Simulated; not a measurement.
# SrTiO2: what the fields show

Input

```
crystal:
  lattice:
    - [4.1801875393, 0.0, 0.0]
    - [-2.0900937697, 3.6201486016, 0.0]
    - [0.0, 0.0, 7.951611346]
  atoms:
    - { symbol: Sr, position: [0.0, 0.0, 0.5] }
    - { symbol: Ti, position: [0.0, 0.0, 0.0], spin: 2.68 }
    - { symbol: O, position: [0.3333333333, 0.6666666667, 0.5], spin: 1.02 }
    - { symbol: O, position: [0.6666666667, 0.3333333333, 0.5], spin: 1.02 }
basis:
  ecutwfc: 420
kpoints:
  mp_grid: { grid: [12, 12, 6] }
hamiltonian:
  xc: pbe
scf:
  occupations: { method: gaussian, width: 0.1 }
output:
  forces: true
  stress: true
  eigenvalues: true
  populations: true
  write_density: true
  write_potential: true
  elf: true
  volumetric_format: npy
magnetization:
  spin_polarized: true
relax:
  adjacent_minimum: "off"
  f_tol: 0.01
  max_steps: 80
  cell: { stress_tol: 0.05 }
```

Command:

```sh
dft run input.yaml --threads 1 --pin off --max-ram 2560MiB --backend cpu --events-out ev --progress --plain --runs-dir out
```

Below, planes, directions and counts refer to the conventional cell (a = 4.18 Å, b = 4.18 Å, c = 7.95 Å, α = 90.00°, β = 90.00°, γ = 120.00°).

The fields are those of the run's last geometry, not of the input's.

Space group P6/mmm; a structure generated by program, which may or may not match a known phase; spin-polarised.

Level of theory: DFT PBE, scalar-relativistic, plane waves, PAW.

Core electrons are frozen (PAW), and the valence fields are smoothed inside the atomic spheres.

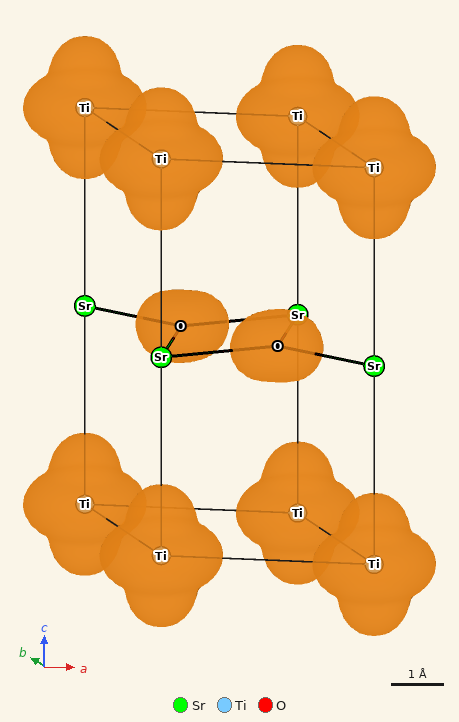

Figure 1. Isosurfaces of the magnetisation density (up minus down) at +0.08 (orange) and −0.08 e/Å³ (purple), seen slightly off an axis. Sticks mark near contacts.

Q: Which atoms carry the moments, and with what signs?

A: The largest spin moments sit on Ti: +2.4 μB; O: +0.9 μB (×2) in one cell of 4 atoms: parallel moments (a ferromagnetic arrangement) in this solution. The cell of the calculation (4 atoms) carries 4.7 μB of net spin moment. Only one sign reaches the isovalue.

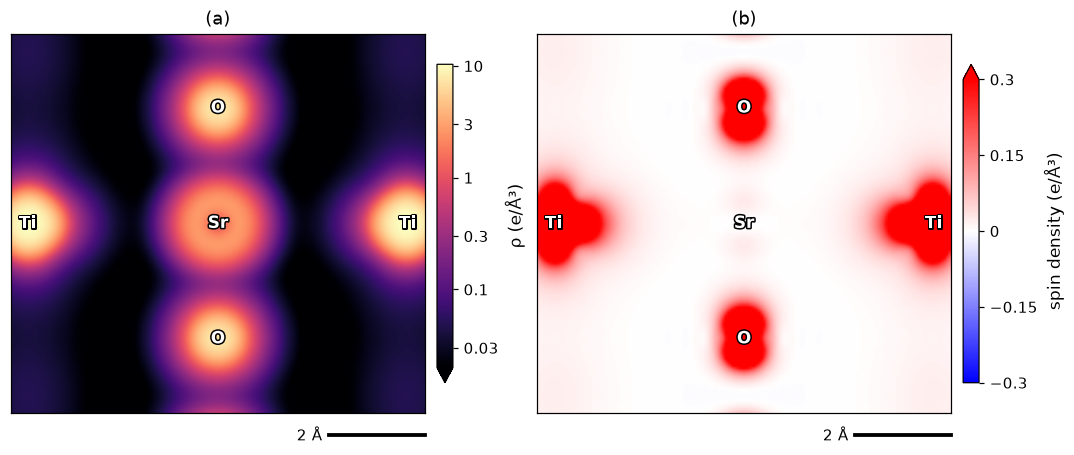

Figure 2. (a) valence charge density (pseudo); (b) spin density (up minus down) on the (110) plane of the conventional cell.

Q: Describe what can be read from this map.

A:
- The section cuts through Sr, Ti and O sites.
- Sr–O (2.41 Å): ρ is about 0.3 e/Å³ halfway.
- Sr–Ti (3.98 Å): ρ is about 0.03 e/Å³ halfway.
- Between the atoms the lowest density in this plane is 0.01 e/Å³.

Q: Metal or insulator at this level of theory?

A: It has no gap at the Fermi level in this calculation; for some compounds with open d or f shells that is a failure of the functional, or of the magnetic order tried, and not a property.

Run time: the PBE cell relaxation behind this (4 atoms in its input) took 50 s (wall time) on one thread of Intel Xeon Platinum 8488C (Sapphire Rapids), with a peak memory of 0.7 GiB. The host was shared, and the program was a development build.
